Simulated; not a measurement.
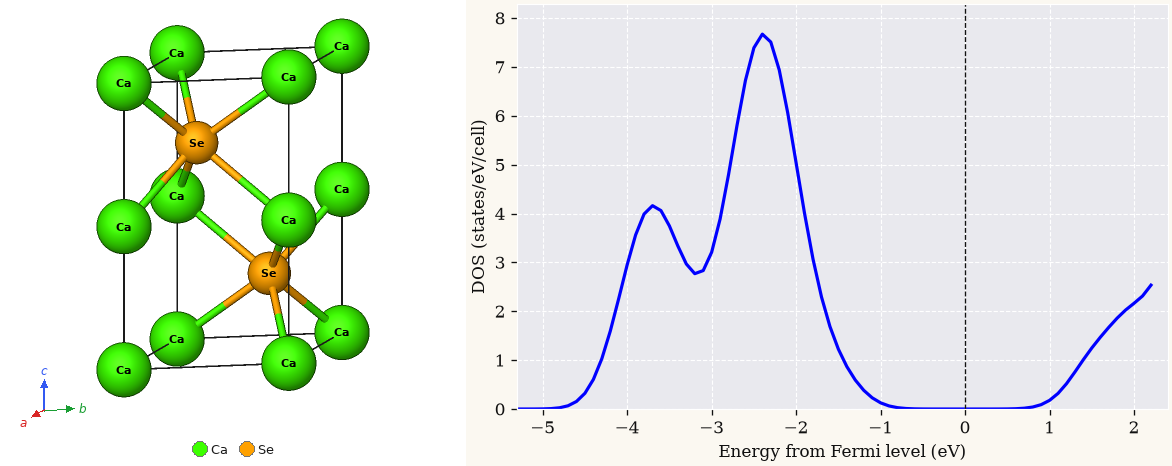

Density of states, beside the structure. Energies are counted from the Fermi level. The DOS curve is built from the levels of the k mesh with Gaussians 0.55 eV wide, which also blur the band edges; ripples of that width can come from the mesh.

Structure: NiAs-type CaSe, space group P6_3/mmc, 4 atoms in the cell, relaxed with r2SCAN; a = 4.132 Å, c = 7.163 Å (hexagonal axes).

PBE, built-in PAW set, no spin polarisation, no spin-orbit coupling, 12×12×4 k mesh, 420 eV cutoff.

### Metal or insulator, going by the density of states?

There is a gap; over the k points computed it is 2.20 eV (indirect; the smallest direct gap on the k mesh is 2.44 eV).

### Where is the tallest peak of the filled states in the window?

Within the window shown, the tallest peak of the filled states lies 1.3 eV under the valence-band top, at about 7.7 states per eV and cell.

Spin-orbit coupling is left out, which matters for Se. LDA, GGA and most meta-GGA functionals understate gaps. The usual form of CaSe is rocksalt.

Cost: the PBE band structure behind this (4 atoms in its input) needed 8.5 s on 2 threads of Arm Neoverse V1. The command was `dft run input.yaml --threads 2 --pin off --max-ram 2211MiB --backend cpu --events-out ev --progress --plain --runs-dir out`. The host was shared with other jobs. The program was a development build.
